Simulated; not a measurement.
A series of calculations on H7CN

## 1. Relaxation

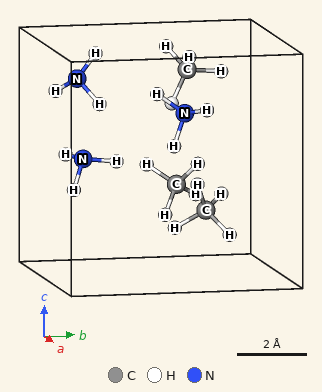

An amorphous cell of composition H7CN, before the relaxation. The picture is a ball-and-stick view of the cell of the calculation, seen slightly off an axis.

The cell holds 3 CH4 + 3 NH3. The run prepares the start of a later molecular dynamics calculation, from a guessed geometry.

These are results of an electronic-structure code, DFT PBE-D3(BJ), scalar-relativistic, plane waves, PAW, not measurements.

Input
```yaml
accuracy: low
crystal:
  lattice:
    - [6.956189, 0.0, 0.0]
    - [0.0, 6.956189, 0.0]
    - [0.0, 0.0, 6.956189]
  atoms:
    - { symbol: C, position: [0.2001101, 0.6338272, 0.3386687] }
    - { symbol: H, position: [0.2982214, 0.7045376, 0.4382297] }
    - { symbol: H, position: [0.1185332, 0.5239712, 0.4149253] }
    - { symbol: H, position: [0.282121, 0.5671356, 0.2230632] }
    - { symbol: H, position: [0.1015647, 0.7396644, 0.2784566] }
    - { symbol: C, position: [0.1338736, 0.6951973, 0.8165049] }
    - { symbol: H, position: [0.2704394, 0.6741358, 0.890291] }
    - { symbol: H, position: [0.018566, 0.6306897, 0.9006544] }
    - { symbol: H, position: [0.1397606, 0.6274112, 0.6754072] }
    - { symbol: H, position: [0.1067282, 0.8485526, 0.7996673] }
    - { symbol: C, position: [0.7359132, 0.6409284, 0.3076124] }
    - { symbol: H, position: [0.8164446, 0.5867474, 0.4305649] }
    - { symbol: H, position: [0.620402, 0.73408, 0.3577937] }
    - { symbol: H, position: [0.6750523, 0.5205833, 0.227918] }
    - { symbol: H, position: [0.8317539, 0.7223031, 0.2141729] }
    - { symbol: "N", position: [0.728423, 0.1119209, 0.5427045] }
    - { symbol: H, position: [0.7254856, 0.2571903, 0.5267628] }
    - { symbol: H, position: [0.788813, 0.0584017, 0.4208246] }
    - { symbol: H, position: [0.5891006, 0.0677041, 0.5423918] }
    - { symbol: "N", position: [0.5748365, 0.586123, 0.6986593] }
    - { symbol: H, position: [0.5712283, 0.4674669, 0.7839451] }
    - { symbol: H, position: [0.585332, 0.5376237, 0.5611688] }
    - { symbol: H, position: [0.7008932, 0.6540429, 0.7280292] }
    - { symbol: "N", position: [0.3851369, 0.163494, 0.8326908] }
    - { symbol: H, position: [0.4499085, 0.2457473, 0.7306858] }
    - { symbol: H, position: [0.2745778, 0.0948948, 0.7660814] }
    - { symbol: H, position: [0.3245052, 0.2563152, 0.9279483] }
basis:
  ecutwfc: 420.0
kpoints:
  mp_grid: { grid: [1, 1, 1] }
hamiltonian:
  xc: pbe
  dispersion: d3bj
scf:
  occupations: { method: fermi_dirac, width: 0.05 }
  lower_state_search: "off"
relax:
  f_tol: 0.3
  max_steps: 15
  adjacent_minimum: "off"
```

Command:
```bash
dft run input.yaml --threads 1 --pin off --max-ram 3072MiB --backend cpu --events-out ev --progress --plain --runs-dir out
```

Question: Where does the relaxation end?

Answer: After 10 geometry steps the energy has fallen by 43.1 meV per atom. Largest force component: 0.34 eV/Å at the start, 0.28 eV/Å at the end. The forces were under the threshold at step 1 (counted from 0), but the run went on from there. The largest move is that of H12, 1.31 Å along [0 2 −1]. By element the largest moves are H 1.31 Å, C 1.05 Å, N 0.63 Å. The cell stays as it was. Near-neighbour distances that change, for instance: C11–H12 1.090 → 1.101 Å, N16–H17 1.017 → 1.027 Å, N16–H18 1.017 → 1.023 Å.

Step by step:

| step | E − E(0), meV/atom | largest force component, eV/Å |
| --- | --- | --- |
| 0 | 0.00 | 0.3362 |
| 1 | -13.57 | 0.2275 |
| 2 | -20.55 | 0.6862 |
| 3 | -25.20 | 0.8107 |
| 4 | -29.32 | 0.5767 |
| 5 | -33.98 | 0.3318 |
| 6 | -37.12 | 0.6096 |
| 7 | -39.67 | 0.4197 |
| 8 | -41.92 | 0.0906 |
| 9 | -42.54 | 0.4368 |
| 10 | -43.13 | 0.2772 |

Final geometry:

```
CELL_PARAMETERS angstrom
6.95619 0.00000 0.00000
0.00000 6.95619 0.00000
0.00000 0.00000 6.95619
ATOMIC_POSITIONS crystal
C 0.23372 0.48744 0.33428
H 0.30127 0.52141 0.47247
H 0.12316 0.37677 0.35325
H 0.34321 0.43562 0.23335
H 0.16724 0.61760 0.27540
C 0.08384 0.72810 0.82922
H 0.24103 0.73897 0.83832
H 0.02492 0.69403 0.97217
H 0.04824 0.61023 0.72911
H 0.02026 0.86238 0.77526
C 0.71107 0.75259 0.24264
H 0.82565 0.75781 0.35174
H 0.57216 0.79224 0.30801
H 0.70092 0.60636 0.18443
H 0.74497 0.85334 0.12476
N 0.80602 0.11994 0.58901
H 0.84483 0.25972 0.56134
H 0.77435 0.06097 0.45805
H 0.67734 0.12854 0.66301
N 0.58498 0.57791 0.71321
H 0.57103 0.44371 0.77414
H 0.63531 0.55599 0.57608
H 0.69386 0.64774 0.78454
N 0.37237 0.18155 0.79830
H 0.28767 0.25452 0.70072
H 0.31842 0.04444 0.80353
H 0.33991 0.24079 0.92949
```

The end point in the same view:

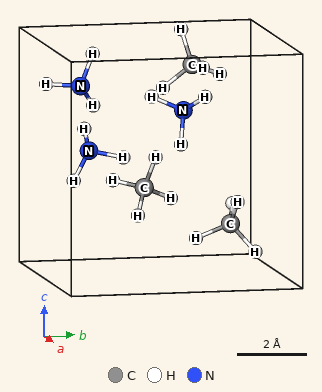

Limits of the set-up: the program's low-accuracy preset was used; the periodic images lie only 7.0 Å apart, so the values are limited by the cell's size.

## 2. Dynamics

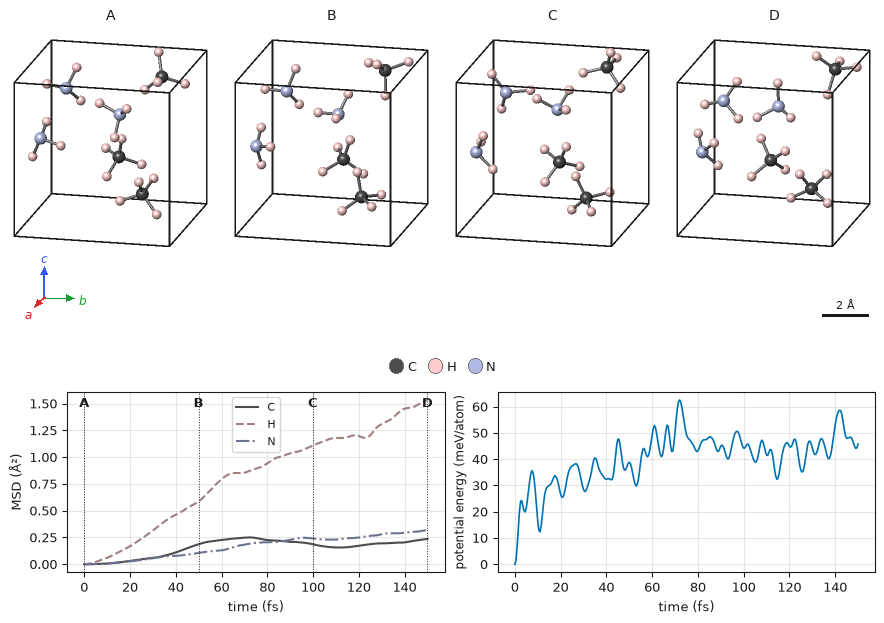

A Born-Oppenheimer molecular dynamics run of a periodic cell with 3 CH4 + 3 NH3 at 0.489 g/cm³, 150 fs long. Frames (A at 0 fs, B at 50 fs, C at 100 fs, D at 150 fs) and the history of the run. A ball-and-stick model of the simulation cell, seen slightly off an axis. Atoms that leave the cell re-enter on the other side.

Level of theory: DFT PBE-D3(BJ), scalar-relativistic, plane waves, PAW. Set-up: plane-wave cutoff 420 eV; k-point mesh 1 × 1 × 1; Fermi-Dirac smearing 0.05 eV; low-accuracy preset; Langevin thermostat (NVT); set temperature 500 K; time step 0.5 fs; friction 0.02 per fs.

> What happens in this trajectory?

Root-mean-square distances from the starting positions over the second half, with the common drift of all atoms taken out: H 1.09 Å, N 0.50 Å, C 0.44 Å. The heavy atoms stay within a fraction of a molecule's size of their starting places, while the hydrogen atoms travel further, as molecules turn; so short a run doesn't tell a liquid from a solid. Over the second half the temperature averages 477 K (spread ±80 K). The potential energy in the second half lies on average 44.9 meV per atom above the first frame.

Limits of the set-up: the program's low-accuracy preset was used; the periodic images lie only 7.0 Å apart, so the values are limited by the cell's size.

The run took 6.7 min on 1 thread of Arm Neoverse V1, with other jobs on the host, peak memory 0.36 GiB.

## 3. Dynamics

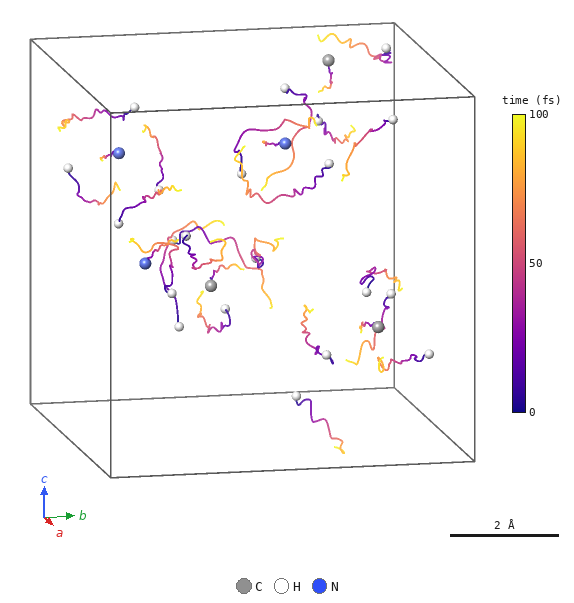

A Born-Oppenheimer molecular dynamics run of a periodic cell with 3 CH4 + 3 NH3 at 0.489 g/cm³, 100 fs long. It starts from the last geometry of an earlier run, with fresh velocities. Lines trace each atom's path, coloured by time; spheres stand at the starting positions. Seen slightly off an axis in the simulation cell.

Theory: DFT PBE-D3(BJ), scalar-relativistic, plane waves, PAW. Set-up: plane-wave cutoff 420 eV; k-point mesh 1 × 1 × 1; Fermi-Dirac smearing 0.05 eV; low-accuracy preset; Nosé-Hoover thermostat (NVT); set temperature 500 K; time step 0.5 fs; thermostat time 10.0 fs.

Input file:
```yaml
accuracy: low
crystal:
  lattice:
    - [6.956189, 0.0, 0.0]
    - [0.0, 6.956189, 0.0]
    - [0.0, 0.0, 6.956189]
  atoms:
    - { symbol: C, position: [0.296636, 0.43056717, 0.3645992] }
    - { symbol: H, position: [0.36162747, 0.53976407, 0.44907234] }
    - { symbol: H, position: [0.20131999, 0.3464186, 0.47380729] }
    - { symbol: H, position: [0.37509278, 0.32603035, 0.27308406] }
    - { symbol: H, position: [0.17810183, 0.49606814, 0.27453297] }
    - { symbol: C, position: [0.09430485, 0.79835517, 0.92558482] }
    - { symbol: H, position: [0.13705291, 0.94750317, 0.96089616] }
    - { symbol: H, position: [0.16627948, 0.69422012, 1.02422372] }
    - { symbol: H, position: [0.1400378, 0.75987924, 0.77025528] }
    - { symbol: H, position: [-0.06083887, 0.78921695, 0.93444166] }
    - { symbol: C, position: [0.72498481, 0.79590079, 0.32201099] }
    - { symbol: H, position: [0.81997884, 0.74273229, 0.43898513] }
    - { symbol: H, position: [0.59144793, 0.86072778, 0.38316458] }
    - { symbol: H, position: [0.70363437, 0.65849902, 0.247375] }
    - { symbol: H, position: [0.80308791, 0.91884485, 0.25801289] }
    - { symbol: "N", position: [0.86240085, 0.12500948, 0.55398288] }
    - { symbol: H, position: [0.75736295, 0.07478107, 0.64420213] }
    - { symbol: H, position: [0.93973772, 0.22013756, 0.64075084] }
    - { symbol: H, position: [0.80156827, 0.21186623, 0.45584941] }
    - { symbol: "N", position: [0.63155905, 0.56091227, 0.81672199] }
    - { symbol: H, position: [0.6663723, 0.43302417, 0.74666766] }
    - { symbol: H, position: [0.72349138, 0.66105032, 0.77544793] }
    - { symbol: H, position: [0.63894721, 0.55846015, 0.96991625] }
    - { symbol: "N", position: [0.40462281, 0.15366912, 0.76250645] }
    - { symbol: H, position: [0.36422024, 0.02311783, 0.71920977] }
    - { symbol: H, position: [0.31155358, 0.21738935, 0.86646099] }
    - { symbol: H, position: [0.44008473, 0.25634264, 0.66368991] }
basis:
  ecutwfc: 420.0
kpoints:
  mp_grid: { grid: [1, 1, 1] }
hamiltonian:
  xc: pbe
  dispersion: d3bj
scf:
  occupations: { method: fermi_dirac, width: 0.05 }
  lower_state_search: "off"
  max_iter: 94
md:
  timestep: 0.5
  n_steps: 200
  ensemble: nvt_nose_hoover
  temperature: 500.0
  initial_velocities: maxwell_boltzmann
  seed: 31538
  nose_hoover: { tau: 10.0, chain_length: 1 }
```

Run as
```bash
dft run input.yaml --threads 1 --pin off --max-ram 3072MiB --backend cpu --events-out ev --progress --plain --runs-dir out
```

> Describe the motion.

In the second half of the run the atoms are, in the root-mean-square, this far from where they began (common drift taken out): H 1.34 Å, N 0.58 Å, C 0.51 Å. The heavy atoms stay within a fraction of a molecule's size of their starting places, while the hydrogen atoms travel further, as molecules turn; so short a run doesn't tell a liquid from a solid. Over the second half the temperature averages 503 K (spread ±67 K). The potential energy in the second half lies on average 2.9 meV per atom above the first frame. The thermostat's time constant is so short that it disturbs the motion.

Limits of the set-up: the program's low-accuracy preset was used; the periodic images lie only 7.0 Å apart, so the values are limited by the cell's size.

Cost: 4.3 min on 1 thread of Arm Neoverse V1, with other jobs on the host, peak memory 0.41 GiB.
